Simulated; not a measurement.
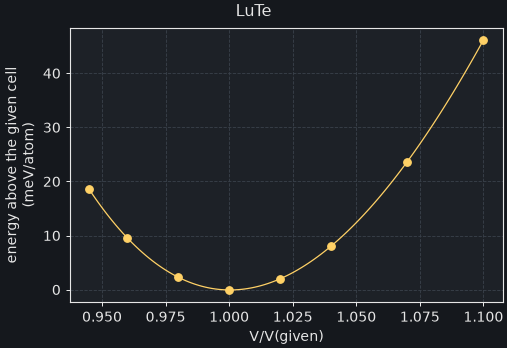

The picture above shows the energy above the given cell against V/V(given) for LuTe, space group Fm-3m (No. 225) (cell built by us, not taken from a database).

The given structure:
```
Lu Te
1.0
     0.00000    3.02292    3.02292
     3.02292    0.00000    3.02292
     3.02292    3.02292    0.00000
Lu Te
1 1
Direct
  0.50000 0.50000 0.50000
  0.00000 0.00000 0.00000
```

Calculation: plane-wave density functional theory, PAW datasets, Gaussian smearing 0.05 eV: equation of state, the given cell scaled in volume with shape and atoms relaxed at each volume (as far as symmetry leaves them free); third-order Birch-Murnaghan fit. Level: PBE, no spin polarisation.

- PAW set: soft_2
- wave cutoff: 420 eV
- k mesh: 10×10×10
- symmetry use: detected

V(given) is 27.62 Å³/atom.

This calculation gives: equilibrium volume 27.63 Å³/atom and bulk modulus 63.7 GPa.

Now Te is replaced by Se on all its sites, which gives LuSe in the same structure. What happens?

The equilibrium volume falls from 27.63 to 22.40 Å³/atom (−19 %) and the bulk modulus rises from 63.7 to 82.4 GPa (+29 %).

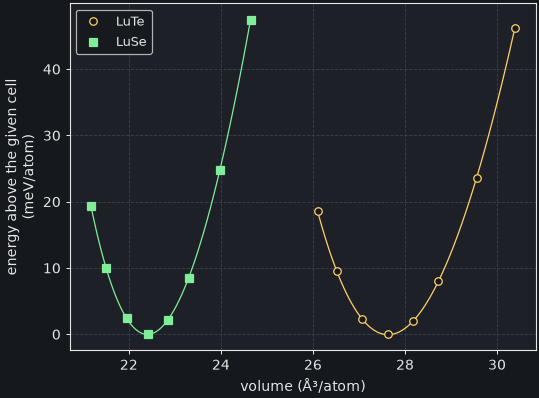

The two results together.

V0 and the bulk modulus come from third-order Birch–Murnaghan fits.

Timing: 16 of the runs behind this (PBE single point; inputs of 2 atoms) took 1.1 to 22 s of wall time each (median 3.1 s), on 2 threads of Arm Neoverse N1 or Intel Xeon 6975P-C (Granite Rapids). Launch command: `dft run input.yaml --threads 2 --pin off --max-ram 3072MiB --backend cpu --events-out ev --progress --plain --runs-dir out`. The hosts were shared, and the program was a development build.
